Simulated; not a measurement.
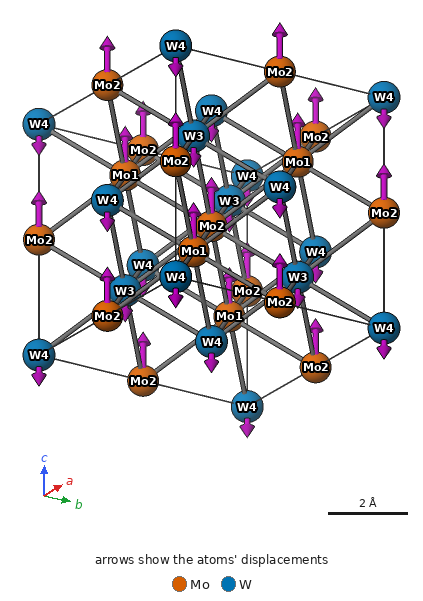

One vibrational mode of crystalline MoW (a generated structure) at the zone centre. The purple arrows are the displacements of the atoms (eigenvector over the root of the mass), of arbitrary overall length and sign. Style: ball-and-stick. Shown: the conventional cell (4 times the calculation's cell), from a free direction. Lengths and directions refer to the drawn axes.

Theory: DFT PBE, scalar-relativistic, plane waves, PAW.

The input:
```yaml
crystal:
  lattice:
    - [0.0, 3.1729815916, 3.1729815916]
    - [3.1729815916, 0.0, 3.1729815916]
    - [3.1729815916, 3.1729815916, 0.0]
  atoms:
    - { symbol: Mo, position: [0.75, 0.75, 0.75] }
    - { symbol: Mo, position: [0.5, 0.5, 0.5] }
    - { symbol: W, position: [0.25, 0.25, 0.25] }
    - { symbol: W, position: [0.0, 0.0, 0.0] }
basis:
  ecutwfc: 420
kpoints:
  mp_grid: { grid: [12, 12, 12] }
hamiltonian:
  xc: pbe
scf:
  occupations: { method: fermi_dirac, width: 0.15 }
output:
  eigenvalues: true
phonons:
  method: dfpt
  eigenvectors: true
  qmesh: [2, 2, 2]
  temperatures: { t_max: 1000, t_step: 100 }
  qpath:
    path:
      - [[0.0, 0.0, 0.0], [0.5, 0.0, 0.5], [0.625, 0.25, 0.625]]
      - [[0.375, 0.375, 0.75], [0.0, 0.0, 0.0], [0.5, 0.5, 0.5], [0.5, 0.25, 0.75], [0.5, 0.0, 0.5]]
    npoints: 8
```

Launched with:
```bash
dft run input.yaml --threads 1 --pin off --max-ram 2560MiB --backend cpu --events-out ev --progress --plain --runs-dir out
```

The frequencies depend somewhat on the k-mesh and the smearing.

Q: Describe the mode and give its frequency.

A: This is the T₁u mode (triply degenerate; one member of the set is drawn) at 197 cm⁻¹, optical level 2 of 3, counted from below, infrared-active by symmetry. The Mo sublattice moves against the W sublattice, along c; the kinetic energy is shared as Mo 66 %, W 34 %. The crystal is a metal, so free carriers screen the infrared response.

Run time: the PBE phonon run behind this took 33 min on one thread of Intel Xeon at 2.5 GHz (Skylake/Cascade Lake), with a peak memory of 1.9 GiB. The host was shared, and the program was a development build.
